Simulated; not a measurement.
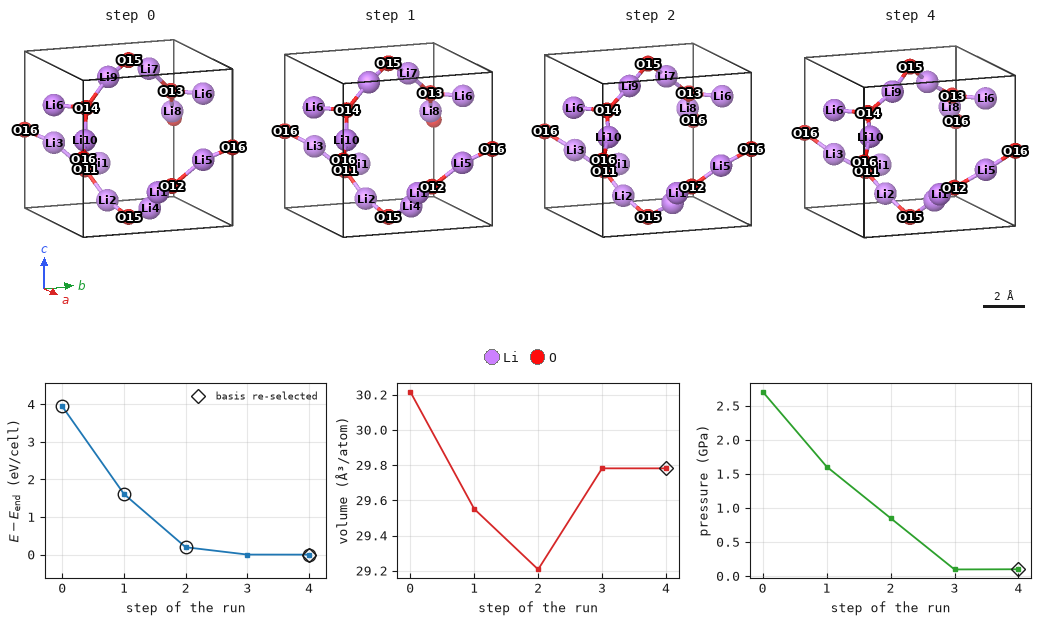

Frames of a relaxation of a crystal of Li5O3 (a generated structure, set up in P-4n2) (coarse preliminary run), marked on the history of the run. The picture is a ball-and-stick view of the cell of the calculation, seen slightly off an axis.

These are results of DFT PBE, scalar-relativistic, plane waves, PAW, not measurements. (plane-wave cutoff 420 eV; k-point mesh 2 × 2 × 2; occupations gaussian; smearing width 0.1 eV; collinear spin; cell and atoms relaxed; force threshold 0.04 eV/Å; at most 70 steps)

Q: Describe the path.

A: The largest moves relative to the cell, 0.45 Å, are those of 8 atoms (Li2, Li3, Li4, Li5 and others). Li8 goes roughly along [−1 −1 3]. Largest moves by element: Li 0.45 Å, O 0.04 Å. Cell: a = b 7.856 → 7.964 Å (+1.4 %), c 7.833 → 7.513 Å (−4.1 %). Volume −1.4 %. Among the contacts that change: Li2–Li7 2.394 → 2.893 Å, Li10–O14 2.028 → 1.785 Å, Li10–O16 1.570 → 1.783 Å, Li1–O11 1.721 → 1.784 Å. Among the angles between lasting bonds that change: Li3–O16–Li5 132.4° → 111.5°, Li4–O12–Li5 147.9° → 131.6°, Li3–O16–Li8 99.4° → 108.5°. The space group stays P-4n2 (No. 118). Over 3 accepted moves (4 points after the start) the energy falls by 3.942 eV per cell of the calculation. Largest force component: 2.8 eV/Å at the start, 0.022 eV/Å at the end. Pressure: 2.71 GPa at the start and 0.10 GPa at the end. The SCF was repeated once at an unchanged geometry on a basis and grid sized afresh for the cell, which shifted the energy by 1.2 meV per cell of the calculation at most. Energy changes below include the shifts from bases selected anew. From step 0 to 1: Li atoms move most (0.13 Å), volume −2.2 %, energy −2.331 eV per cell of the calculation. From step 1 to 2: Li atoms move most (0.19 Å), volume −1.2 %, energy −1.414 eV per cell of the calculation. From step 2 to 4: Li atoms move most (0.16 Å), volume +2.0 %, energy −0.197 eV per cell of the calculation.

```tsv
step	E − E(0), meV/atom	largest force component, eV/Å	pressure, GPa	volume, Å³/atom	note
0	0.00	2.7665	2.71	30.217	
1	-145.69	1.4826	1.61	29.551	
2	-234.08	0.2977	0.85	29.208	
3	-246.29	0.0222	0.10	29.782	
4	-246.36	0.0224	0.10	29.782	same geometry, new basis
```

Limits of the set-up: the k-point mesh may be coarse for a cell with partly filled bands.

Run time: the PBE cell relaxation behind this (16 atoms in its input) needed 1.7 min (wall time) on one thread of Arm Neoverse V2, with a peak memory of 0.77 GiB. The command was `dft run input.yaml --threads 1 --pin off --max-ram 2560MiB --backend cpu --events-out ev --progress --plain --runs-dir out`. The host was shared, and the program was a development build.
